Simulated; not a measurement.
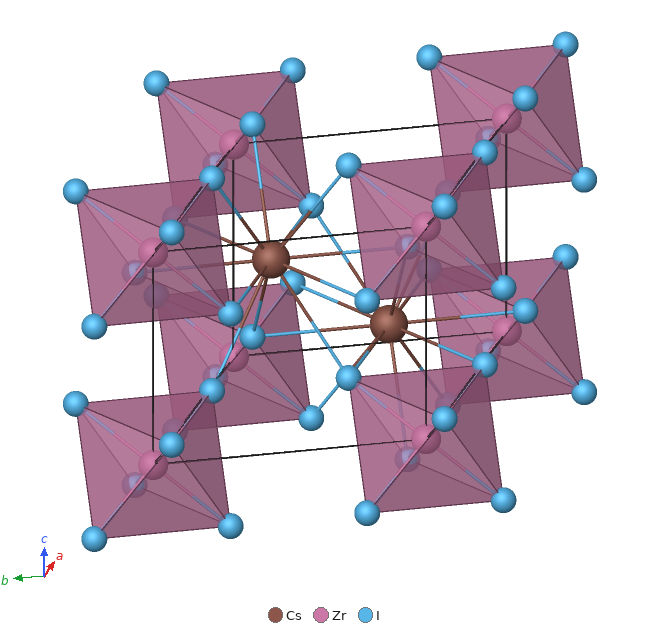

Drawn in the polyhedral manner and seen from a general direction. The wireframe shows the conventional unit cell. Some neighbours outside the box are added.

Cs2ZrI6, space group P-3m1 (No. 164), a = 8.14 Å, b = 8.14 Å, c = 6.74 Å, α = 90.00°, β = 90.00°, γ = 120.00°.

Results below were computed with an electronic-structure code, DFT, r2SCAN+rVV10, plane waves, PAW; the settings were wavefunction cutoff 500 eV, a 6×6×4 sampling of the Brillouin zone, Fermi-Dirac smearing of 0.03 eV, no spin polarisation.

### What is the band gap, if any?

A semiconductor at this level, with a gap of 2.03 eV, direct.

### State the hydrostatic pressure.

The computed pressure is 0.0 GPa, close to zero.

The starting point was a structure type filled with these elements by a generator (whether the compound takes this form wasn't checked). Earlier steps of the study may have refined or changed the cell and positions. It was the input of a calculation with the program.

The r2SCAN+rVV10 single point behind this (9 atoms in its input) took 43 s of wall time on 4 threads of Arm Neoverse V1, with a peak memory of 2.7 GiB. The host was shared, and the program was a development build.
